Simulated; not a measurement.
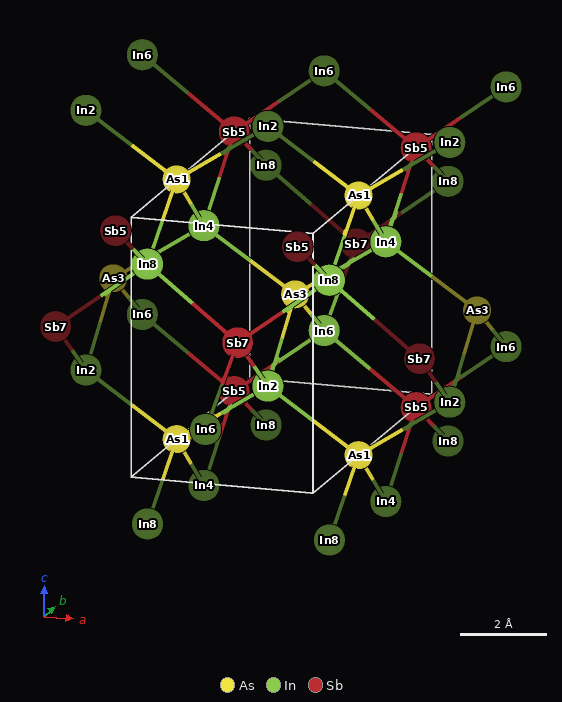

Figure 1. The structure as given in the input (ball-and-stick view of the cell of the calculation, seen slightly off an axis; neighbours outside the cell are drawn fainter; atoms are numbered from 1 in the order of the input). An atom can appear more than once, as a periodic image. Near neighbours in the periodic cell (some may lie outside the picture): As has 4 In at 2.65 to 2.68 Å; In has 3 As at 2.66 to 2.68 Å and 1 Sb at 2.84 Å; Sb has 4 In at 2.81 to 2.84 Å; In has 1 As at 2.65 Å and 3 Sb at 2.81 to 2.83 Å.

Single-point calculation of In2SbAs (part 1 of 2)

- system: In2SbAs (Pmn2₁, 8 atoms in the cell)
- method: DFT, HSE06, plane waves, PAW, no spin polarisation (unnamed code)

The structure was built on a prototype by a generator; it need not be a known phase. The geometry comes from this level: r2SCAN. Figures and captions count atoms from 1; the log counts them from 0 in places.

### The program's output
```
Warning: output.stress: scf.convergence.dr2_threshold = 1e-7 eV (the SCF's general default) is looser than the 8e-10 eV advised for a printed stress (1e-10 eV for each atom of the cell: 8). What an SCF threshold leaves in a stress goes as its square root, and in the free energy as the threshold itself, and one threshold admits the most on a small cell: of the crystals measured, under no hybrid functional and no lock of the moments, on runs that ended without the residual-converged pass, on stresses that held no estimate of that error, the worst erred by over 100 MPa in a component at 1e-7 eV an atom and by under 5 at 1e-10. Set scf.convergence.dr2_threshold to 8e-10 eV or tighter. The threshold is an SCF's pass mark: one that does not reach it within its budget of iterations ends unconverged, or closes short of it on a stop that the run arms, and scf.convergence.dr2_threshold's page says what that costs each kind of run
Warning: output.stress: scf.exx.energy_threshold = 1e-6 eV is looser than the 8e-8 eV advised for a stress under a hybrid functional (1e-8 eV for each atom of the cell: 8). Every SCF of the exchange loop can meet its threshold on dr2 while the loop round them stops early: no threshold on dr2 bounds what that leaves in the stress. Set scf.exx.energy_threshold to 8e-8 eV or tighter. The threshold is the loop's pass mark: a loop that does not reach it within its budget of cycles ends unconverged, and scf.exx.energy_threshold's page has the law
scf.n_extra_bands = 6 over 56 filled bands (N_el = 112.0): the run solves 62 bands
Engine: dft, aarch64-unknown-linux-gnu
Pseudopotentials: kind: paw
Pseudopotential: As, paw, valence charge 15, recommended cutoff 420 eV (normal), As.paw
Pseudopotential: In, paw, valence charge 13, recommended cutoff 420 eV (normal), In.paw
Pseudopotential: Sb, paw, valence charge 15, recommended cutoff 420 eV (normal), Sb.paw
Functional definition: HSE06
  parameter a = 0.25
  parameter omega = 0.11/bohr
  exchange = pbe_x - a*pbe_x_sr(omega) + a*exact_x_sr(omega)
  correlation = pbe_c
Crystal: 8 atoms, lattice volume = 253.952 Å³
Basis set: ecut = 420 eV, 4963 PW (Γ), exchange–correlation on 60×120×90 points (8 copies of the dense FFT grid, shifted against one another)
Bands: 62, of which v1, the nominal top of the filled ones, is band 56 counted from 1 (55 counted from 0)
Symmetry: 4 space group operations
Space group: Pmn21 (ITA 31), of the structure as read, at distance tolerance 6.3e-5 Å
k-points: 12 of 16
Non-local potential: As, projectors of the file, l = 0: 2, l = 1: 2, l = 2: 3, l = 3: 1
Non-local potential: In, projectors of the file, l = 0: 2, l = 1: 2, l = 2: 2, l = 3: 2
Non-local potential: Sb, projectors of the file, l = 0: 2, l = 1: 2, l = 2: 2, l = 3: 2
PAW form: soft (Blöchl's): semilocal exchange-correlation on the pseudo side does not see the compensation charge
PAW frozen core: As, regenerated for the run's functional, and the local potential with it (the file was generated under x = pbe(κ = 0.804, μ = 0.2195149727645171), c = pbe(β = 0.06672455060314922))
PAW frozen core: In, regenerated for the run's functional, and the local potential with it (the file was generated under x = pbe(κ = 0.804, μ = 0.2195149727645171), c = pbe(β = 0.06672455060314922))
PAW frozen core: Sb, regenerated for the run's functional, and the local potential with it (the file was generated under x = pbe(κ = 0.804, μ = 0.2195149727645171), c = pbe(β = 0.06672455060314922))
PAW one-centre angular grid: As, 590 points (default); XC on 64 Gauss nodes
PAW one-centre angular grid: In, 590 points (default); XC on 64 Gauss nodes
PAW one-centre angular grid: Sb, 590 points (default); XC on 64 Gauss nodes
Initial density: superposition of atomic densities (neutral atoms: chi_scale 0, normalization atom), corrected by the library's trained network
Initial wavefunctions: pseudopotential atomic-orbital guess
Functional: x = pbe(κ = 0.804, μ = 0.2195149727645171), c = pbe(β = 0.06672455060314922), warm-up for x = pbe(κ = 0.804, μ = 0.2195149727645171) + 0.25 (exact − pbe) at short range (hse, ω = 0.20786987370883472 Å⁻¹), c = pbe(β = 0.06672455060314922); HSE06 as pw.x's `hse` composes it (authors' and Libxc's form: `xc: wpbeh`)
SCF iter   1: F=—  HF=-45073.774327 eV  |F-HF|=—  |Δ(HF+E_count)|=         —  Δρ=2.09e-3  dr2=2.50e-2  ethr=1.77e-3  ⟨swp⟩=8.7  Hψ=3100  notcnv=0
preconditioner: auto → none  [insulator: Δε(μ)=0.050 eV  Ē_g=12.504 eV  σ=0.020 eV  W_gap=0.55  n_scr=56 (ndim 8)  ℏωp=19.8 eV  f_vac=0.113  D(μ)=2.20/eV (n_scr^D=8)]
SCF iter   2: F=—  HF=-45073.770927 eV  |F-HF|=—  |Δ(HF+E_count)|=   3.40e-3  Δρ=7.52e-4  dr2=4.08e-3  ethr=2.23e-5  ⟨swp⟩=6.4  Hψ=2439  notcnv=0  defer=14
SCF iter   3: F=—  HF=-45073.770835 eV  |F-HF|=—  |Δ(HF+E_count)|=   9.14e-5  Δρ=4.25e-4  dr2=2.58e-3  ethr=3.65e-6  ⟨swp⟩=5.4  Hψ=2069  notcnv=0  defer=16
iter 4 solved again at ethr=1.16e-7 eV; its pass at ethr=2.30e-6 eV (dr2=1.30e-4 eV) is discarded
SCF iter   4: F=—  HF=-45073.770568 eV  |F-HF|=—  |Δ(HF+E_count)|=   2.67e-4  Δρ=2.04e-4  dr2=1.31e-4  ethr=1.16e-7  ⟨swp⟩=4.3  Hψ=3399  notcnv=0  defer=1
SCF iter   5: F=—  HF=-45073.770670 eV  |F-HF|=—  |Δ(HF+E_count)|=   1.02e-4  Δρ=8.54e-5  dr2=2.13e-5  ethr=1.16e-7  ⟨swp⟩=3.1  Hψ=1615  notcnv=0  defer=1
SCF iter   6: F=—  HF=-45073.770699 eV  |F-HF|=—  |Δ(HF+E_count)|=   2.95e-5  Δρ=2.15e-5  dr2=1.18e-6  ethr=1.91e-8  ⟨swp⟩=4.1  Hψ=1781  notcnv=0  defer=1
SCF iter   7: F=—  HF=-45073.770702 eV  |F-HF|=—  |Δ(HF+E_count)|=   3.13e-6  Δρ=6.32e-6  dr2=1.39e-7  ethr=1.06e-9  ⟨swp⟩=5.1  Hψ=2394  notcnv=0  defer=1
SCF iter   8: F=—  HF=-45073.770703 eV  |F-HF|=—  |Δ(HF+E_count)|=   1.49e-7  Δρ=1.83e-6  dr2=1.50e-8  ethr=1.24e-10  ⟨swp⟩=4.2  Hψ=1936  notcnv=0  defer=1
SCF iter   9: F=—  HF=-45073.770703 eV  |F-HF|=—  |Δ(HF+E_count)|=   7.20e-9  Δρ=7.22e-7  dr2=1.05e-9  ethr=1.34e-11  ⟨swp⟩=4.2  Hψ=1840  notcnv=0  defer=1
SCF iter  10: F=-45073.770703 eV  HF=-45073.770703 eV  |F-HF|=1.16e-10  |Δ(HF+E_count)|=   1.91e-9  Δρ=2.34e-7  dr2=1.19e-10  ethr=1.09e-12 (applied; sched 1.00e-12)  ⟨swp⟩=4.2  Hψ=2054  notcnv=0
SCF 1 converged in 10 iterations: F = -45073.770703 eV  dr2 = 1.19e-10
  greatest PAW one-centre occupation: 0.999 electrons in one spin orbital (limit 2), on the As atom at site 0 (counted from 0), in its partial waves of l = 2
Initial density: handed on by an earlier stage of this run
Initial wavefunctions: those handed on with the density
Functional: x = pbe(κ = 0.804, μ = 0.2195149727645171) + 0.25 (exact − pbe) at short range (hse, ω = 0.20786987370883472 Å⁻¹), c = pbe(β = 0.06672455060314922); HSE06 as pw.x's `hse` composes it (authors' and Libxc's form: `xc: wpbeh`)
Exchange kernel: α = 0.2500, screened, ω = 0.2079 Å⁻¹, Wigner–Seitz truncation, v(0) = 1025.6826 eV·Å³, q-mesh 4×2×2, nearest image of the exchange supercell L = 12.64 Å, pair-density grid 20×40×30, without the augmentation charges, whose exchange is taken in its separable form by FFT convolution over the k-point mesh (sized by the pseudopotential files, 30×60×45 at the most), smooth part of the exact exchange by density-matrix convolution
Frozen-core exchange: fock
iter 1 solved again at ethr=3.19e-5 eV; its pass at ethr=1.00e-1 eV (dr2=3.57e-2 eV) is discarded
SCF iter   1: F=—  HF=-45100.790035 eV  |F-HF|=—  |Δ(HF+E_count)|=         —  Δρ=5.49e-3  dr2=4.21e-2  ethr=3.19e-5  ⟨swp⟩=5.6  Hψ=4442  notcnv=0
preconditioner: auto → none  [insulator: Δε(μ)=0.056 eV  Ē_g=14.303 eV  σ=0.020 eV  W_gap=0.60  n_scr=56 (ndim 8)  ℏωp=19.8 eV  f_vac=0.105  D(μ)=2.29/eV (n_scr^D=8)]
SCF iter   2: F=—  HF=-45100.801439 eV  |F-HF|=—  |Δ(HF+E_count)|=   1.14e-2  Δρ=2.99e-3  dr2=1.50e-2  ethr=3.19e-5  ⟨swp⟩=5.0  Hψ=2021  notcnv=0  defer=6
preconditioner: auto → Kerker (q_TF=auto, 2.380 Å⁻¹)  [metal: Δε(μ)=0.009 eV  Ē_g=14.289 eV  σ=0.020 eV  W_gap=0.12  n_scr=56 (ndim 8)  ℏωp=19.8 eV  f_vac=0.105  D(μ)=3.42/eV (n_scr^D=12)]
SCF iter   3: F=—  HF=-45100.804285 eV  |F-HF|=—  |Δ(HF+E_count)|=   2.85e-3  Δρ=1.23e-3  dr2=8.11e-3  ethr=1.18e-5  ⟨swp⟩=4.1  Hψ=1634  notcnv=0  defer=8
SCF iter   4: F=—  HF=-45100.802863 eV  |F-HF|=—  |Δ(HF+E_count)|=   1.42e-3  Δρ=4.85e-4  dr2=2.30e-3  ethr=6.96e-6  ⟨swp⟩=4.0  Hψ=1653  notcnv=0  defer=8
SCF iter   5: F=—  HF=-45100.802704 eV  |F-HF|=—  |Δ(HF+E_count)|=   1.58e-4  Δρ=2.73e-4  dr2=3.04e-4  ethr=2.04e-6  ⟨swp⟩=4.6  Hψ=1774  notcnv=0  defer=2
SCF iter   6: F=—  HF=-45100.802749 eV  |F-HF|=—  |Δ(HF+E_count)|=   4.46e-5  Δρ=1.08e-4  dr2=5.94e-5  ethr=2.42e-7  ⟨swp⟩=4.1  Hψ=1917  notcnv=0  defer=4
SCF iter   7: F=-45100.802738 eV  HF=-45100.802744 eV  |F-HF|=6.34e-6  |Δ(HF+E_count)|=   4.31e-6  Δρ=3.98e-5  dr2=1.21e-5  ethr=5.17e-8  ⟨swp⟩=4.0  Hψ=1796  notcnv=0  defer=8
SCF 2 stopped early in 7 iterations: F = -45100.802738 eV  dr2 = 1.21e-5
  Residual-converged pass: ⟨swp⟩=5.0  Hψ=2683  notcnv=0  max |occ|·‖R‖ = 6.4e-6 eV (tolerance 6.7e-6 eV)  dr2=1.20e-5  dr2_onsite=3.70e-6  max |Δocc| = 4.1e-8
hybrid outer 1: dexx = +4.828e-2 eV, tail = 2.32e-4 eV
Exchange kernel: α = 0.2500, screened, ω = 0.2079 Å⁻¹, Wigner–Seitz truncation, v(0) = 1025.6826 eV·Å³, q-mesh 4×2×2, nearest image of the exchange supercell L = 12.64 Å, pair-density grid 20×40×30, without the augmentation charges, whose exchange is taken in its separable form by FFT convolution over the k-point mesh (sized by the pseudopotential files, 30×60×45 at the most), smooth part of the exact exchange by density-matrix convolution
Frozen-core exchange: fock
SCF iter   1: F=—  HF=-45100.802738 eV  |F-HF|=—  |Δ(HF+E_count)|=         —  Δρ=6.39e-5  dr2=1.84e-5  ethr=1.04e-6  ⟨swp⟩=6.5  Hψ=1660  notcnv=0
preconditioner: auto → none  [insulator: Δε(μ)=0.054 eV  Ē_g=14.303 eV  σ=0.020 eV  W_gap=0.59  n_scr=56 (ndim 8)  ℏωp=19.8 eV  f_vac=0.106  D(μ)=2.20/eV (n_scr^D=8)]
SCF iter   2: F=—  HF=-45100.802743 eV  |F-HF|=—  |Δ(HF+E_count)|=   4.74e-6  Δρ=3.03e-5  dr2=9.77e-6  ethr=1.52e-8  ⟨swp⟩=4.7  Hψ=2158  notcnv=0
SCF iter   3: F=—  HF=-45100.802742 eV  |F-HF|=—  |Δ(HF+E_count)|=   9.38e-7  Δρ=2.02e-5  dr2=1.09e-6  ethr=8.42e-9  ⟨swp⟩=3.9  Hψ=1595  notcnv=0  defer=4
SCF iter   4: F=—  HF=-45100.802742 eV  |F-HF|=—  |Δ(HF+E_count)|=   4.66e-8  Δρ=8.21e-6  dr2=1.28e-7  ethr=9.19e-10  ⟨swp⟩=4.3  Hψ=1748  notcnv=0  defer=16
SCF iter   5: F=—  HF=-45100.802742 eV  |F-HF|=—  |Δ(HF+E_count)|=   5.20e-8  Δρ=2.53e-6  dr2=1.58e-8  ethr=1.12e-10  ⟨swp⟩=5.2  Hψ=2066  notcnv=0  defer=19
SCF iter   6: F=-45100.802742 eV  HF=-45100.802742 eV  |F-HF|=3.93e-10  |Δ(HF+E_count)|=   1.08e-8  Δρ=8.61e-7  dr2=1.45e-9  ethr=1.33e-11  ⟨swp⟩=4.9  Hψ=2148  notcnv=0  defer=20
SCF 3 converged in 6 iterations: F = -45100.802742 eV  dr2 = 1.45e-9
  Residual-converged pass: ⟨swp⟩=4.1  Hψ=2365  notcnv=0  max |occ|·‖R‖ = 2.3e-7 eV (tolerance 2.7e-7 eV)  dr2=1.44e-9  dr2_onsite=1.95e-10  max |Δocc| = 1.2e-12
  greatest PAW one-centre occupation: 0.999 electrons in one spin orbital (limit 2), on the As atom at site 2 (counted from 0), in its partial waves of l = 2
hybrid outer 2: dexx = +4.944e-6 eV, tail = 6.53e-8 eV, Δε = 3.15e-3 eV (about 9.24e-5 eV left of the loop's levels), ΔF = 8.18e-3 eV/Å (tail 1.04e-3)
Exchange kernel: α = 0.2500, screened, ω = 0.2079 Å⁻¹, Wigner–Seitz truncation, v(0) = 1025.6826 eV·Å³, q-mesh 4×2×2, nearest image of the exchange supercell L = 12.64 Å, pair-density grid 20×40×30, without the augmentation charges, whose exchange is taken in its separable form by FFT convolution over the k-point mesh (sized by the pseudopotential files, 30×60×45 at the most), smooth part of the exact exchange by density-matrix convolution
Frozen-core exchange: fock
SCF iter   1: F=—  HF=-45100.802742 eV  |F-HF|=—  |Δ(HF+E_count)|=         —  Δρ=1.60e-6  dr2=4.92e-9  ethr=2.92e-10  ⟨swp⟩=9.8  Hψ=1819  notcnv=0
preconditioner: auto → none  [insulator: Δε(μ)=0.054 eV  Ē_g=14.304 eV  σ=0.020 eV  W_gap=0.59  n_scr=56 (ndim 8)  ℏωp=19.8 eV  f_vac=0.106  D(μ)=2.19/eV (n_scr^D=8)]
SCF iter   2: F=—  HF=-45100.802742 eV  |F-HF|=—  |Δ(HF+E_count)|=  1.96e-10  Δρ=9.14e-7  dr2=1.40e-9  ethr=3.69e-12  ⟨swp⟩=5.3  Hψ=2392  notcnv=0  defer=10
SCF iter   3: F=-45100.802742 eV  HF=-45100.802742 eV  |F-HF|=1.89e-10  |Δ(HF+E_count)|=   4.20e-9  Δρ=2.90e-7  dr2=3.21e-10  ethr=1.09e-12  ⟨swp⟩=4.9  Hψ=1737  notcnv=0  defer=13
SCF 4 converged in 3 iterations: F = -45100.802742 eV  dr2 = 3.21e-10
  Residual-converged pass: ⟨swp⟩=3.8  Hψ=2105  notcnv=0  max |occ|·‖R‖ = 2.7e-7 eV (tolerance 2.7e-7 eV)  dr2=3.21e-10  dr2_onsite=2.43e-11  max |Δocc| = 2.8e-12
```

Time and hardware: the HSE06 single point behind this (8 atoms in its input) took 4.1 min on 4 threads of Arm Neoverse V1, with a peak memory of 4.1 GiB. Command: `dft run input.yaml --threads 4 --pin off --max-ram 6451MiB --backend cpu --events-out ev --progress --plain --runs-dir out`. The host was shared, and the unnamed code was a development build.
